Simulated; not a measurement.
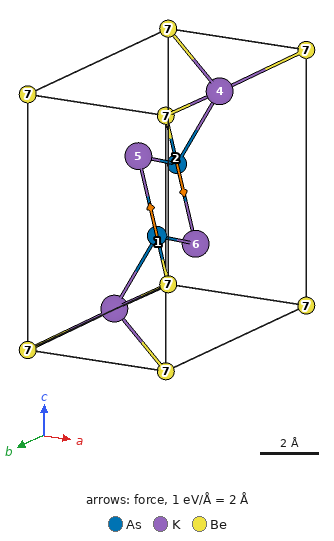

Starting geometry of crystalline K4BeAs2 (a generated structure, set up in R-3m) with the computed forces as orange arrows. Style: ball-and-stick. Shown: the cell of the calculation, from a free direction.

The calculation used DFT, PAW plane waves, PBEsol.

The input:
```yaml
crystal:
  lattice:
    - [5.717776, 0.0, 0.0]
    - [-2.858888, 4.951739, 0.0]
    - [0.0, -3.301156, 8.571885]
  atoms:
    - { symbol: As, position: [0.07885, 0.1577, 0.23655] }
    - { symbol: As, position: [0.92115, 0.8423, 0.76345] }
    - { symbol: K, position: [0.37662, 0.75324, 0.12986] }
    - { symbol: K, position: [0.62338, 0.24676, 0.87014] }
    - { symbol: K, position: [0.20862, 0.41724, 0.62586] }
    - { symbol: K, position: [0.79138, 0.58276, 0.37414] }
    - { symbol: Be, position: [0.0, 0.0, 0.0] }
  symmetry: { tolerance: 0.0003 }
kpoints:
  mp_grid: { grid: [6, 6, 6], shift: [0, 0, 0] }
magnetization:
  spin_polarized: false
scf:
  occupations: { method: cold, width: 0.001 }
hamiltonian:
  pseudopotentials: { kind: paw }
  xc: pbesol
basis:
  ecutwfc: 420
output:
  forces: true
  stress: true
  eigenvalues: true
relax:
  max_steps: 40
  cell: {}
```

Launched with:
```bash
dft run input.yaml --threads 1 --pin off --max-ram 2560MiB --backend cpu --events-out ev --progress --plain --runs-dir out
```

What follows when this structure is relaxed?

It isn't relaxed: the largest force vector, on As atoms, is 0.71 eV/Å. The atoms end up moving mostly along the starting forces (cosine between the two patterns 0.99). After 2 accepted moves (3 points after the start) the energy has fallen by 7.7 meV per atom. Largest force component: 0.71 eV/Å at the start, 0.0063 eV/Å at the end. The pressure goes from −0.13 to −0.02 GPa. At 1 point the geometry stayed and the basis and grid were re-selected for the new cell (energy shift of less than 0.05 meV per atom at most each time). The largest moves relative to the cell, 0.047 Å, are those of As1 and As2. As1 goes along [1 2 3]. Largest moves by element: As 0.047 Å, K 0.007 Å. Be stays in place. The drawn cell changes as follows: a = b 5.718 → 5.620 Å (−1.7 %), c 9.186 → 9.163 Å (−0.2 %), α 108.1° → 107.9°; the volume changes by −3.4 %. Near-neighbour distances that change, for instance: As1–K6 3.506 → 3.436 Å, K3–Be7 3.484 → 3.428 Å, As1–K5 3.337 → 3.290 Å, As1–Be7 2.028 → 2.074 Å. The space group stays R-3m (No. 166). Cost: 44 s on 1 thread of Intel(R) Xeon(R) 6975P-C (Granite Rapids) (shared host), peak memory 0.66 GiB.
